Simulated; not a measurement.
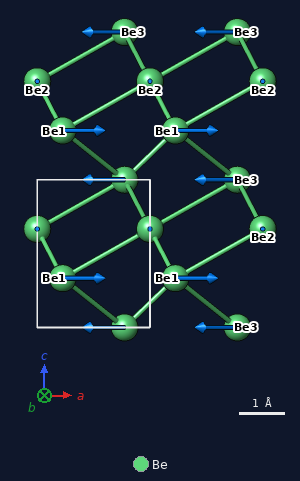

This is a relaxation of a crystal of Be (built on the trigonal selenium_152 type) (coarse preliminary run). The starting structure is drawn; blue arrows show the displacements (the part carried along by the change of the cell is left out), magnified 3 times.

A ball-and-stick model of the cell of the calculation, repeated 2 × 1 × 2 with one cell outlined, seen along the b axis.

Case: trigonal selenium type (P3_121, No. 152).

All numbers below come from DFT PBEsol, scalar-relativistic, plane waves, PAW. (plane-wave cutoff 420 eV; k-point mesh 6 × 6 × 6; occupations gaussian; smearing width 0.1 eV; no spin polarisation; cell and atoms relaxed; force threshold 0.04 eV/Å; at most 70 steps)

**What happened in the run?**

The energy falls by 6.529 eV per cell of the calculation in 11 accepted moves (14 points after the start). Largest force component: 8.3 eV/Å at the start, under 0.0001 eV/Å at the end. Pressure: 54.19 GPa at the start and 0.02 GPa at the end. The line search rejected the trial step at point 9 of the run, counted from 0. At 2 points the geometry stayed and the basis and grid were re-selected for the new cell (energy shift of 8.3 meV per cell of the calculation at most each time). The largest moves relative to the cell, 0.38 Å, are those of Be1, Be2 and Be3. Be3 goes along [−1 −1 0]. The volume changes by −4.5 %, with a = b 2.913 → 3.525 Å (+21.0 %), c 3.305 → 2.156 Å (−34.8 %). Among the contacts that change: Be1–Be1 3.305 → 2.156 Å, Be1–Be2 1.583 → 2.158 Å, Be1–Be2 (another image) 2.292 → 2.158 Å. Bond angles that change, for instance: Be2–Be1–Be3 103.1° → 70.5°, Be2–Be1–Be2 78.9° → 109.5°, Be2–Be1–Be3 99.0° → 70.5°. The space group (tolerance 0.01 Å) goes from P3_121 (No. 152) to Im-3m (No. 229). The run took about 14 core-seconds on a shared host.
